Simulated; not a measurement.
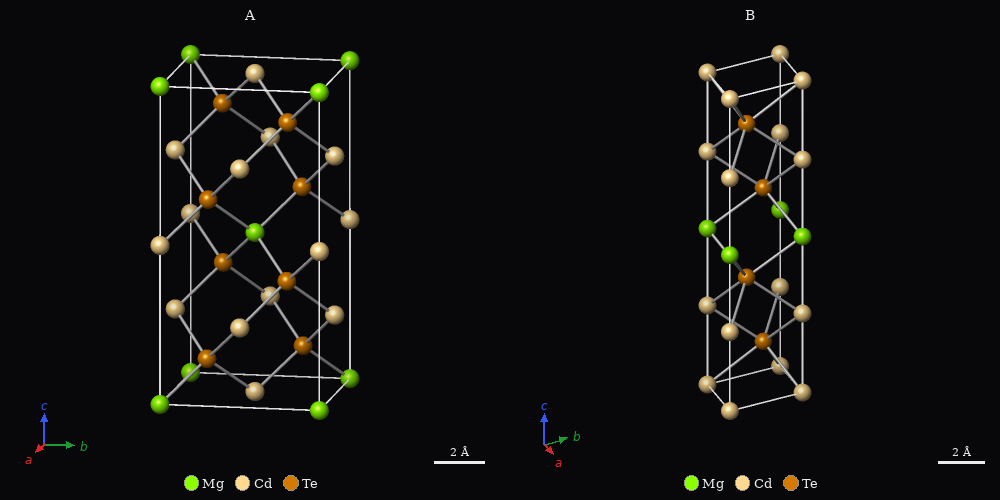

Two structures of MgCd3Te4, each relaxed to rest (conventional cells in solid outline, small ones repeated, not to one scale). Method: DFT PBE, scalar-relativistic, plane waves, PAW, without spin polarisation.

### Name structures A and B.

A: 16 atoms a cell on a body-centred tetragonal lattice, I-42m. B: 8 atoms a cell on a primitive hexagonal lattice, P-3m1.

### Which has the lower energy, and by how much?

A is lower, by 169 meV/atom at this level of theory (energies at zero smearing). Volumes: A 35.8, B 28.5 Å³/atom.

One or both may be structure types tried for this composition rather than known phases.

Time and hardware: of two timed runs behind this (PBE cell relaxation), the shorter needed 1.9 min of wall time and the longer 4.8 min, on one thread of AMD EPYC 9R45 (Zen 5) or Intel Xeon Platinum 8375C (Ice Lake). Shared hosts; development build.
